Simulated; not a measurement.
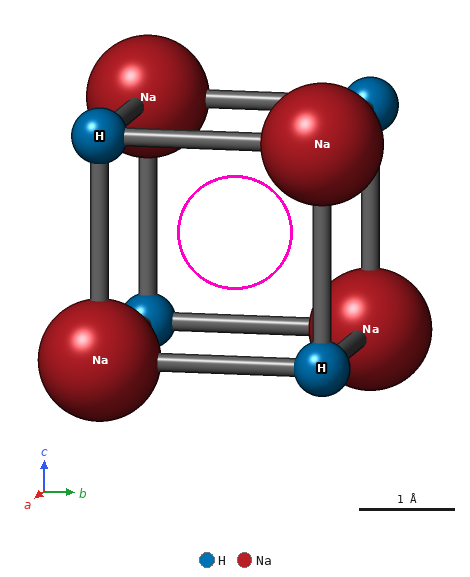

Perfect NaH. A ball-and-stick model of the atoms within 3.3 Å of one point, seen slightly off an axis.

These are results of an electronic-structure code, DFT, PBEsol, PAW, plane waves, not measurements. Settings: plane-wave cutoff 420 eV; k-point mesh 1 × 1 × 1; mesh shifted by (0.25, 0.25, 0.25); collinear spin. Fermi-Dirac smearing of 0.01 eV. The axes drawn are those of the host's conventional cell.

An extra sodium atom is put between the host's atoms (an interstitial) at the ringed place, in charge state 0. The supercell has 64 sites, and the atoms are relaxed at the host's cell.

Q: How do the neighbours respond?

A: The Na atom starts at a place that has, in the undisturbed host, about 4 Na at 2.07 to 2.08 Å, 4 H at 2.07 to 2.08 Å around it and ends with 3 H at 2.10 to 2.11 Å. Of the host's atoms, a sodium atom moves furthest from its site, by 1.17 Å. The Na atom itself moves about 0.61 Å from where it was put, the exact value depending on how a shift of the host is counted. The cell's net moment is 1.00 μB.

The relaxed defect, seen from the same direction:

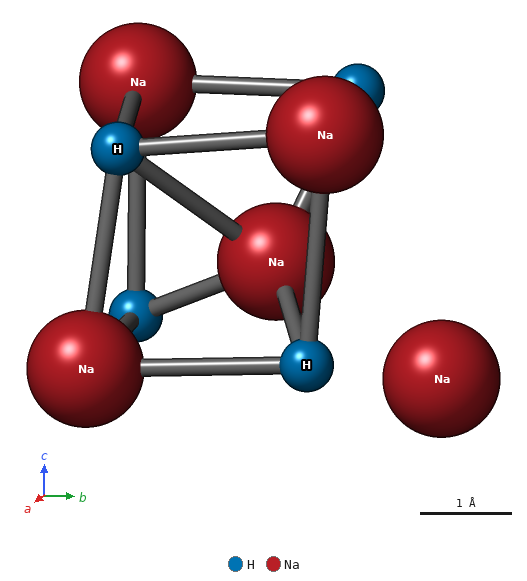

Time and hardware: the PBEsol relaxation behind this (65 atoms in its input) took 1.7 min of wall time on 7 threads of Arm Neoverse V2. The command was `dft run in.yaml --threads 7 --pin off --max-ram 13300MiB --runs-dir r --events-out ev --progress --plain`. The machine was shared, and the program was a development build.
